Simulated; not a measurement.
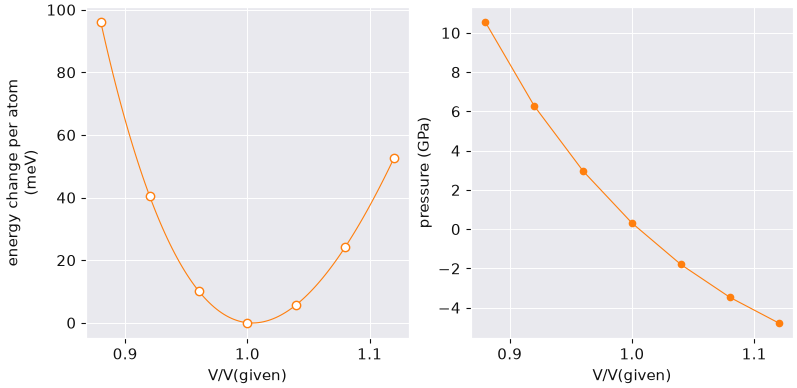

The picture above shows the energy change per atom and pressure against V/V(given) for Sn, space group Pm-3m (No. 221).

Cell as given: a = 3.001 Å, b = 3.001 Å, c = 3.001 Å, α = 90.00°, β = 90.00°, γ = 90.00°; 1 atom.

How it was computed, with an electronic-structure code: plane-wave DFT, scalar-relativistic PAW made under PBE with cores redone for the functional, no dispersion; the given relaxed cell is scaled uniformly, energy at zero smearing counts from the unscaled cell, pressure at the given Fermi-Dirac smearing is positive in compression. Level: LDA, no spin polarisation.

```json
{"setting": "wave cutoff", "value": "420 eV"}
{"setting": "smearing width", "value": "0.1 eV"}
{"setting": "k mesh", "value": "12×12×12"}
```

V(given) is 27.04 Å³/atom.

What equilibrium volume and bulk modulus follow from the curve?

Answer. A third-order Birch–Murnaghan fit gives V0 = 27.15 Å³/atom, B0 = 57.6 GPa and B′ = 4.8.

How does the pressure vary with V/V(given)?

Answer. It falls from 10.55 GPa at V/V(given) 0.88 to −4.78 GPa at 1.12, and changes sign near 1.01.

Cost: 7 timed runs behind this needed 0.85 to 1.2 s of wall time each (median 1.1 s), on 2 threads of Arm Neoverse V2. Launch command: `dft run input.yaml --threads 2 --pin off --max-ram 5120MiB --backend cpu --events-out ev --progress --plain --runs-dir out`. The hosts were shared, and the program was a development build.
